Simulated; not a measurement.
**Run report: Rh, band-structure calculation**

- system: Rh (2 atoms in the cell)
- method: DFT, PBE, PAW with the program's default frozen-core files, scalar-relativistic, no spin polarisation

It belongs to a series of runs on one base structure; here: volume scaled by 0.4, PAW files. Figures and captions count atoms from 1; the log counts them from 0 in places.

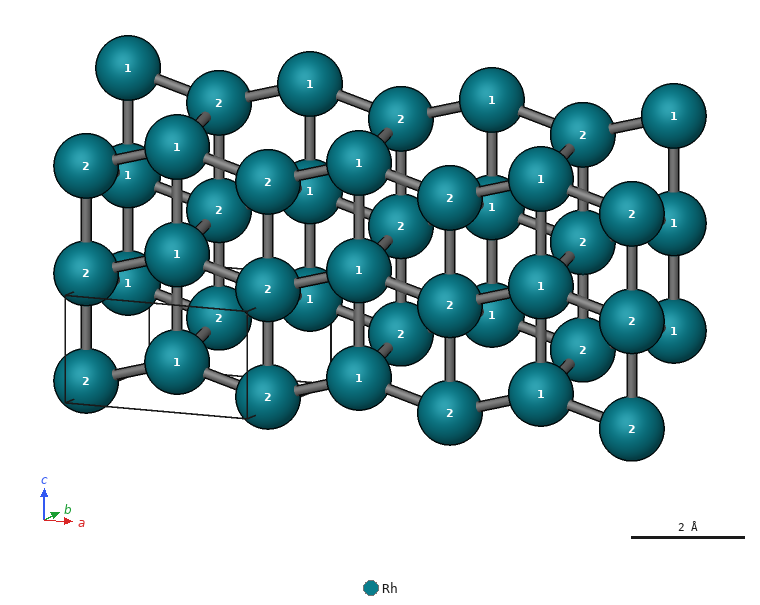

The structure (ball-and-stick view of the cell 2 times as large as that of the calculation, set on its symmetry axes, repeated 3 × 1 × 3, seen at an oblique angle; atoms are numbered from 1 in the order of the input). An atom can appear more than once, as a periodic image. Near neighbours in the periodic cell (some may lie outside the picture): Rh has 6 Rh at 1.85 to 1.95 Å.

The input
```yaml
crystal:
  lattice:
    - [-1.7880245185, 1.7880245185, 0.9770188383]
    - [1.7880245185, -1.7880245185, 0.9770188383]
    - [1.7880245185, 1.7880245185, -0.9770188383]
  atoms:
    - { symbol: Rh, position: [-0.375, -0.125, -0.25] }
    - { symbol: Rh, position: [0.375, 0.125, 0.25] }
kpoints:
  mp_grid: { grid: [18, 18, 18] }
  band_path:
    path:
      - [0.0, 0.0, 0.0]
      - [0.0, 0.0, 0.5]
      - [-0.5, 0.5, 0.5]
      - [0.0, 0.0, 0.0]
      - [0.3246446944, 0.3246446944, -0.3246446944]
      - [-0.3246446944, 0.6753553056, 0.3246446944]
      - [-0.5, 0.5, 0.5]
      - [0.0, 0.0, 0.5]
      - [0.25, 0.25, 0.25]
    npoints: 8
scf:
  occupations: { method: fermi_dirac, width: 0.08 }
hamiltonian:
  xc: pbe
  pseudopotentials: { kind: paw }
output:
  forces: true
  stress: true
  eigenvalues: true
  populations: true
  dos: { projected: true, de: 0.2, e_range: [-14, 8] }
  write_density: true
  write_potential: true
  elf: true
  volumetric_format: npy
```

Machine: 1 thread of Arm Neoverse V1, 24 GiB of memory available, shared host.

Run as:
```bash
dft run input.yaml --threads 1 --pin off --max-ram 2048MiB --backend cpu --events-out ev --progress --plain --runs-dir out
```

Log
```
Engine: dft, aarch64-unknown-linux-gnu
Pseudopotentials: kind: paw
Pseudopotential: Rh, paw, valence charge 17, recommended cutoff 420 eV (normal), Rh.paw
Functional definition: PBE
  parameter kappa = 0.804
  parameter beta = 0.06672455060314922
  exchange = pbe_x(kappa = kappa, mu = beta*pi^2/3)
  correlation = pbe_c(beta = beta)
Crystal: 2 atoms, lattice volume = 12.494 Å³
Basis set: ecut = 420 eV, 259 PW (Γ), exchange–correlation on 40×40×40 points (8 copies of the dense FFT grid, shifted against one another)
Bands: 21, of which v1, the nominal top of the filled ones, is band 17 counted from 1 (16 counted from 0)
Symmetry: 16 space group operations
Space group: I41/amd (ITA 141), of the structure as read, at distance tolerance 2.3e-5 Å
k-points: 480 of 5832
Non-local potential: Rh, projectors of the file, l = 0: 3, l = 1: 2, l = 2: 2, l = 3: 1
PAW form: soft (Blöchl's): semilocal exchange-correlation on the pseudo side does not see the compensation charge
PAW one-centre angular grid: Rh, 590 points (default); XC on 64 Gauss nodes
Initial density: superposition of atomic densities (neutral atoms: chi_scale 0, normalization atom), corrected by the library's trained network
Initial wavefunctions: pseudopotential atomic-orbital guess
Functional: x = pbe(κ = 0.804, μ = 0.2195149727645171), c = pbe(β = 0.06672455060314922)
SCF iter   1: F=—  HF=-12781.086498 eV  |F-HF|=—  |Δ(HF+E_count)|=         —  Δρ=6.99e-1  dr2=3.66e1  ethr=1.77e-3  ⟨swp⟩=7.7  Hψ=56823  notcnv=0
preconditioner: auto → none  [metal: Δε(μ)=0.018 eV  Ē_g=36.055 eV  σ=0.080 eV  W_gap=0.06  n_scr=4 (ndim 8)  ℏωp=57.5 eV  f_vac=0.000  D(μ)=0.72/eV (n_scr^D=4)  sad-step TF]
SCF iter   2: F=—  HF=-12768.681295 eV  |F-HF|=—  |Δ(HF+E_count)|=    1.24e1  Δρ=3.67e-1  dr2=1.02e1  ethr=1.77e-3  ⟨swp⟩=4.0  Hψ=31348  notcnv=0  defer=8
SCF iter   3: F=—  HF=-12764.135884 eV  |F-HF|=—  |Δ(HF+E_count)|=    4.55e0  Δρ=4.07e-2  dr2=6.37e-2  ethr=1.77e-3  ⟨swp⟩=4.6  Hψ=30913  notcnv=0  defer=16
SCF iter   4: F=—  HF=-12764.204792 eV  |F-HF|=—  |Δ(HF+E_count)|=   6.89e-2  Δρ=1.23e-2  dr2=8.93e-3  ethr=1.87e-4  ⟨swp⟩=2.0  Hψ=23665  notcnv=0  defer=33
SCF iter   5: F=—  HF=-12764.202516 eV  |F-HF|=—  |Δ(HF+E_count)|=   2.28e-3  Δρ=1.46e-3  dr2=8.22e-5  ethr=2.63e-5  ⟨swp⟩=2.2  Hψ=16806  notcnv=0  defer=33
SCF iter   6: F=—  HF=-12764.202522 eV  |F-HF|=—  |Δ(HF+E_count)|=   6.19e-6  Δρ=3.61e-4  dr2=6.18e-6  ethr=2.42e-7  ⟨swp⟩=2.1  Hψ=18384  notcnv=0  defer=33
SCF iter   7: F=-12764.202521 eV  HF=-12764.202521 eV  |F-HF|=2.38e-8  |Δ(HF+E_count)|=   1.44e-6  Δρ=4.01e-5  dr2=5.79e-8  ethr=2.94e-10  ⟨swp⟩=13.7  Hψ=101130  notcnv=0
SCF 1 converged in 7 iterations: F = -12764.202521 eV  dr2 = 5.79e-8
  greatest PAW one-centre occupation: 1.017 electrons in one spin orbital (limit 2), on the Rh atom at site 1 (counted from 0), in its partial waves of l = 1
NSCF: frozen V_eff on 65 k-points
SCF converged after 7 iterations
Free energy (F): -12764.202521 eV
Harris-Foulkes:  -12764.202521 eV  (|F-HF|=2.38e-8)
Internal energy: -12764.183571 eV  (E = F + TS)
E sigma→0 (E₀):  -12764.193046 eV
Entropy (-TS):   -0.018950 eV (-9.475 meV/atom)
Fermi energy:    56.112361 eV
--- Per-component energies (eV) ---
  E_band       = 797.904568
  E_kinetic    = 1283.793709
  E_local      = -1296.594332  (includes V_loc(G=0)·N_el)
  E_nonlocal   = 777.779063
  E_hartree    = 607.593331
  E_xc         = -472.576414
  E_vxc        = -596.501568  (∫ρ·V_xc dr)
  E_paw        = -7205.803837  (= ΣΔE_a)
  E_vpaw       = -585.750547  (= ΣTr[D̂ρ^β])
  E_aug_tail   = 0.001881  (compensation charges beyond the density's cutoff)
  E_ewald      = -6458.376972
  E_smearing   = -0.018950  (= −TS)
  E_closure    = 0.000000  (closes the sum)
  Σ components = -12764.202521   (vs F -12764.202521, Δ=0.00e0)
--- Forces (eV/Å), atoms counted from 1 ---
  atom   1  Rh     0.00000000    -0.00000000     0.00000000
  atom   2  Rh     0.00000000     0.00000000     0.00000000
  max |Σ_I F_I| component: 5.55e-17 eV/Å
--- Stress (GPa, compression-positive) ---
     1598.643513       0.000000       0.000000
        0.000000    1598.643513      -0.000000
        0.000000      -0.000000    1598.611485
  P = ⅓ Tr σ = 1598.6328 GPa (15986.328 kbar)
--- Band table (eV; the first three rows and the last of 480) ---
  k-point 0: bands = ["-29.7434", "-25.2693", "0.7790", "0.7790", "7.9078", "8.0169", "8.2444", "8.2444", "35.2878", "39.9985", "42.6096", "42.7460", "43.5255", "51.6285", "51.6285", "51.9750", "51.9750", "59.9453", "63.7961", "68.7051", "68.7051"]
  k-point 1: bands = ["-29.7124", "-25.3069", "0.8177", "0.8210", "7.7429", "8.0208", "8.1648", "8.3343", "35.4230", "40.1131", "42.5469", "42.6836", "43.6653", "51.6801", "51.7556", "52.0712", "52.0959", "59.7333", "63.0890", "68.5159", "69.3561"]
  k-point 2: bands = ["-29.6198", "-25.4183", "0.9334", "0.9470", "7.4105", "7.9328", "8.0328", "8.4478", "35.8252", "40.4535", "42.3744", "42.5023", "44.0835", "51.8265", "52.1170", "52.3533", "52.4329", "59.1243", "61.5821", "67.9486", "70.6676"]
  k-point 479: bands = ["-27.4454", "-27.4454", "-1.0292", "-1.0292", "7.8616", "7.8616", "9.3755", "9.3755", "42.2382", "42.2382", "45.2468", "45.2468", "50.4624", "50.4624", "52.1083", "52.1083", "53.6773", "53.6773", "57.4822", "57.4822", "75.6625"]
--- Löwdin populations: 2 sites ---
  site symbol       q [e]
     0     Rh     16.8727
     1     Rh     16.8727
  spilling = 0.007491 (of n_electrons = 34.000000)
```

File dos.tsv
```
# E-E_F[eV]	g_bin_mean(E)[states/eV]	N(E)
# format = dft-dos/2
# fermi_ev = 56.112361
# fermi_mp_grid = 18 18 18
# fermi_mp_shift = 0 0 0
# tetrahedron_fermi_ev = 56.120379
# g_bin_mean(E): the states in a bin one row spacing wide, centred on E, divided by that spacing. States that the method places at a single energy (under output.dos.method: tetrahedron, those of a tetrahedron whose four corners have one energy) are counted whole in the row whose bin holds that energy (on the edge of two bins, in the lower row). The sum of g_bin_mean over a run of rows, times the row spacing, is the number of states from half a spacing under the first of them to half a spacing over the last (a plain sum, not the trapezoid rule).
-14.000000	1.226551e0	1.953875e1
-13.800000	1.270574e0	1.978746e1
-13.600000	1.271559e0	2.004436e1
-13.400000	1.270639e0	2.029635e1
-13.200000	1.310312e0	2.055568e1
-13.000000	1.357891e0	2.081970e1
-12.800000	1.375168e0	2.109755e1
-12.600000	1.325197e0	2.136268e1
-12.400000	1.216504e0	2.162589e1
-12.200000	8.802979e-1	2.183502e1
-12.000000	8.480248e-1	2.199843e1
-11.800000	1.052027e0	2.218742e1
-11.600000	1.152427e0	2.241302e1
-11.400000	1.150113e0	2.264227e1
-11.200000	1.197306e0	2.287745e1
-11.000000	1.162323e0	2.311617e1
-10.800000	1.111332e0	2.334227e1
-10.600000	9.908703e-1	2.355108e1
-10.400000	1.112747e0	2.376492e1
-10.200000	8.547258e-1	2.396502e1
-10.000000	7.454446e-1	2.411980e1
-9.800000	7.407395e-1	2.426699e1
-9.600000	8.778189e-1	2.442339e1
-9.400000	1.119741e0	2.462378e1
-9.200000	1.235431e0	2.486212e1
-9.000000	1.210791e0	2.511351e1
-8.800000	1.038193e0	2.533864e1
-8.600000	8.313431e-1	2.552323e1
-8.400000	7.604206e-1	2.568030e1
-8.200000	7.046607e-1	2.582756e1
-8.000000	7.112827e-1	2.596669e1
-7.800000	6.872497e-1	2.610845e1
-7.600000	7.447348e-1	2.624893e1
-7.400000	8.101778e-1	2.640661e1
-7.200000	8.256529e-1	2.656874e1
-7.000000	8.782390e-1	2.674027e1
-6.800000	8.912321e-1	2.691599e1
-6.600000	9.795861e-1	2.710269e1
-6.400000	9.626896e-1	2.729912e1
-6.200000	9.334332e-1	2.748823e1
-6.000000	8.927117e-1	2.767263e1
-5.800000	8.597939e-1	2.784585e1
-5.600000	9.046662e-1	2.802140e1
-5.400000	8.875676e-1	2.820328e1
-5.200000	8.680922e-1	2.837598e1
-5.000000	9.383550e-1	2.855583e1
-4.800000	9.658227e-1	2.874575e1
-4.600000	9.099425e-1	2.893637e1
-4.400000	9.465257e-1	2.912061e1
-4.200000	9.878203e-1	2.931306e1
-4.000000	1.031965e0	2.951634e1
-3.800000	1.138056e0	2.972908e1
-3.600000	1.142453e0	2.996292e1
-3.400000	1.090544e0	3.018690e1
-3.200000	1.075491e0	3.040114e1
-3.000000	1.137935e0	3.062288e1
-2.800000	1.188493e0	3.085247e1
-2.600000	1.321636e0	3.110801e1
-2.400000	1.245833e0	3.136571e1
-2.200000	1.231436e0	3.160641e1
-2.000000	1.382319e0	3.187278e1
-1.800000	1.572491e0	3.215967e1
-1.600000	1.634575e0	3.250748e1
-1.400000	1.162350e0	3.277487e1
-1.200000	9.612992e-1	3.298475e1
-1.000000	8.148472e-1	3.316231e1
-0.800000	7.298106e-1	3.331431e1
-0.600000	6.951039e-1	3.345547e1
-0.400000	8.476506e-1	3.360267e1
-0.200000	1.002533e0	3.379560e1
0.000000	9.492682e-1	3.399243e1
0.200000	8.783879e-1	3.417443e1
0.400000	8.571114e-1	3.434628e1
0.600000	8.511966e-1	3.451721e1
0.800000	8.290604e-1	3.468722e1
1.000000	7.333433e-1	3.484362e1
1.200000	6.825030e-1	3.498357e1
1.400000	6.470431e-1	3.511578e1
1.600000	6.523091e-1	3.524721e1
1.800000	6.068828e-1	3.537254e1
2.000000	5.997513e-1	3.549247e1
2.200000	5.712443e-1	3.560999e1
2.400000	5.707566e-1	3.572371e1
2.600000	5.810206e-1	3.583887e1
2.800000	5.859710e-1	3.595581e1
3.000000	5.787497e-1	3.607269e1
3.200000	5.658245e-1	3.618660e1
3.400000	5.624598e-1	3.629965e1
3.600000	5.543171e-1	3.641139e1
3.800000	5.387580e-1	3.652053e1
4.000000	5.468332e-1	3.662887e1
4.200000	5.591409e-1	3.673911e1
4.400000	5.708420e-1	3.685274e1
4.600000	5.560795e-1	3.696577e1
4.800000	4.915939e-1	3.707263e1
5.000000	4.146185e-1	3.716061e1
5.200000	3.969344e-1	3.724399e1
5.400000	3.792536e-1	3.731939e1
5.600000	3.818317e-1	3.739597e1
5.800000	3.216669e-1	3.746719e1
6.000000	2.948546e-1	3.752833e1
6.200000	2.766606e-1	3.758503e1
6.400000	2.711327e-1	3.763968e1
6.600000	2.688377e-1	3.769359e1
6.800000	2.676662e-1	3.774733e1
7.000000	2.644788e-1	3.780044e1
7.200000	2.672496e-1	3.785349e1
7.400000	2.668689e-1	3.790697e1
7.600000	2.693893e-1	3.796055e1
7.800000	2.817620e-1	3.801545e1
8.000000	2.960476e-1	3.807361e1
```

File populations.tsv
```
# site	symbol	l	j	q
# orbitals = lowdin
# n_electrons = 34.000000
# spilling = 0.007491
0	Rh	0_4S	-	1.944973
0	Rh	0_5S	-	0.519967
0	Rh	1_4P	-	5.949801
0	Rh	2_4D	-	8.457919
1	Rh	0_4S	-	1.944973
1	Rh	0_5S	-	0.519967
1	Rh	1_4P	-	5.949801
1	Rh	2_4D	-	8.457919
```

File rho_z.tsv
```
# z_ang	rho[e/angstrom^3]
# format = dft-planar-average/11
# lattice	-1.788024519	1.788024519	0.977018838
# lattice	1.788024519	-1.788024519	0.977018838
# lattice	1.788024519	1.788024519	-0.977018838
# sites	2
# site	45	-0.000000000	-0.894012259	-0.244254710
# site	45	0.000000000	0.894012259	0.244254710
0.000000	1.975968e0
0.135542	2.117766e0
0.271084	2.494288e0
0.406625	2.954888e0
0.542167	3.320862e0
0.677709	3.460961e0
0.813251	3.320862e0
0.948792	2.954888e0
1.084334	2.494288e0
1.219876	2.117766e0
1.355418	1.975968e0
1.490960	2.117766e0
1.626501	2.494288e0
1.762043	2.954888e0
1.897585	3.320862e0
2.033127	3.460961e0
2.168668	3.320862e0
2.304210	2.954888e0
2.439752	2.494288e0
2.575294	2.117766e0
```

File v_z.tsv
```
# z_ang	v_es[eV]	v_tot[eV]
# format = dft-planar-average/11
# xc	pbe
# density_cutoff_ev	1680
# datasets	Rh=:simpson_from_first_knot:soft
# lattice	-1.788024519	1.788024519	0.977018838
# lattice	1.788024519	-1.788024519	0.977018838
# lattice	1.788024519	1.788024519	-0.977018838
# sites	2
# site	45	-0.000000000	-0.894012259	-0.244254710
# site	45	0.000000000	0.894012259	0.244254710
0.000000	2.378317e1	5.432626e0
0.135542	2.315179e1	4.684188e0
0.271084	2.141992e1	2.627251e0
0.406625	1.914547e1	-8.134532e-2
0.542167	1.730221e1	-2.287091e0
0.677709	1.663472e1	-3.090927e0
0.813251	1.730221e1	-2.287091e0
0.948792	1.914547e1	-8.134532e-2
1.084334	2.141992e1	2.627251e0
1.219876	2.315179e1	4.684188e0
1.355418	2.378317e1	5.432626e0
1.490960	2.315179e1	4.684188e0
1.626501	2.141992e1	2.627251e0
1.762043	1.914547e1	-8.134532e-2
1.897585	1.730221e1	-2.287091e0
2.033127	1.663472e1	-3.090927e0
2.168668	1.730221e1	-2.287091e0
2.304210	1.914547e1	-8.134532e-2
2.439752	2.141992e1	2.627251e0
2.575294	2.315179e1	4.684188e0
```

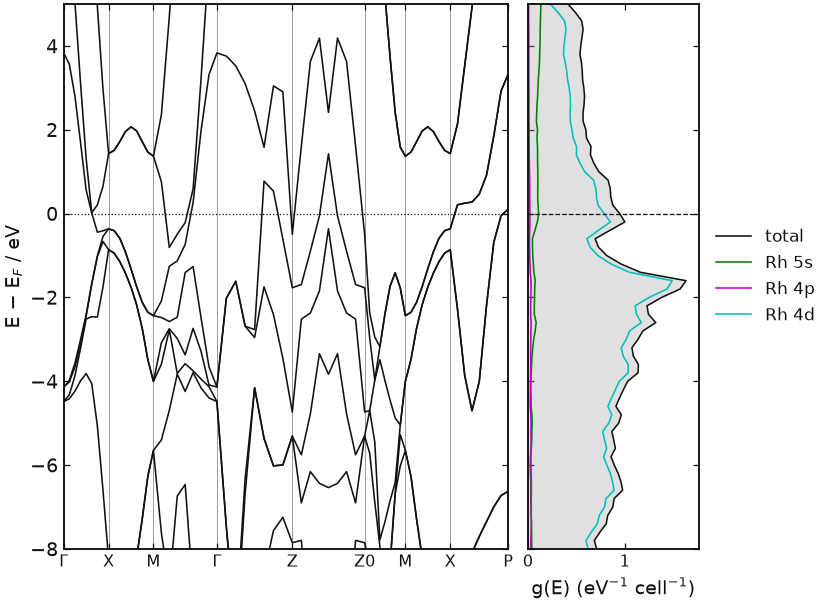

Band structure along Γ–X–M–Γ–Z–Z0–M–X–P and density of states (projected on Löwdin-orthogonalised atomic shells), with energies from the Fermi level. Bands cross the Fermi level: a metal at this level of theory.

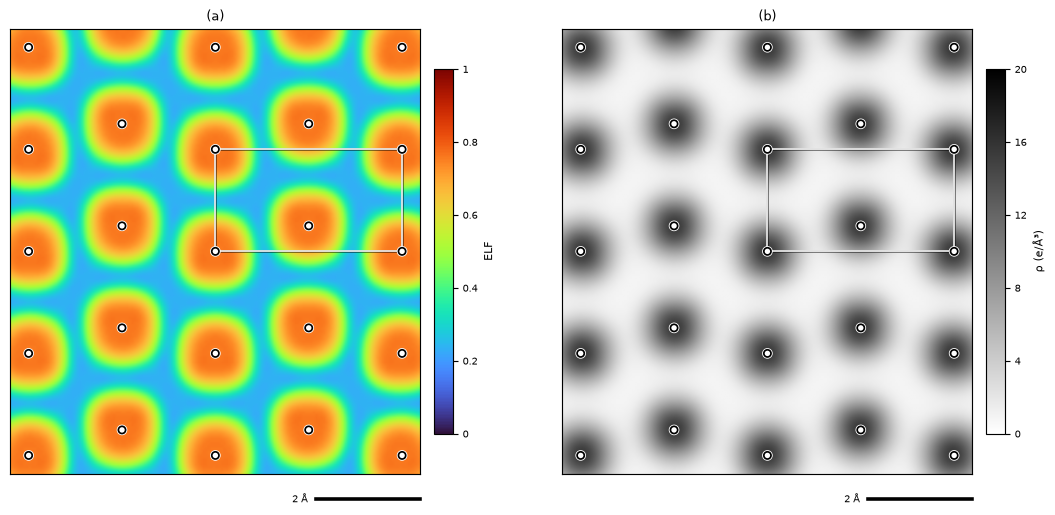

(a) electron localisation function; (b) valence charge density (pseudo) on the (100) plane of the conventional cell. Circles mark the nuclei in the plane (Rh). Atoms in the plane: Rh. Rh–Rh (1.85 Å): ρ at the midpoint is about 2 e/Å³; the ELF is about 0.30 at the midpoint (no localised pair between them). Rh–Rh (1.95 Å): the density is about 1.6 e/Å³ at the midpoint; the ELF is about 0.25 at the midpoint; no localised pair between them. Away from the nuclei the density in this plane falls to 0.88 e/Å³ at its lowest. The strong features right at Rh lie inside the PAW spheres (semicore, d or f shells) and say nothing about bonding. The plotted fields are those of the smooth pseudo-waves, so they aren't physical inside the PAW spheres.

Results in brief

| quantity | value |
| --- | --- |
| outcome | converged |
| space group (tolerance 0.01 Å) | I4₁/amd (141) |
| electrons treated | 34 |
| free energy | −12764.2025 eV |
| Fermi energy | 56.112 eV |
| pressure | 1598.63 GPa |
| electronic character | metal |
| largest force (length of the vector) | under 0.001 eV/Å |
| wall time | 17 s |
| peak memory | 0.38 GiB |

The cell is under a pressure of 1599 GPa at this level, so it is not at its volume of zero pressure.
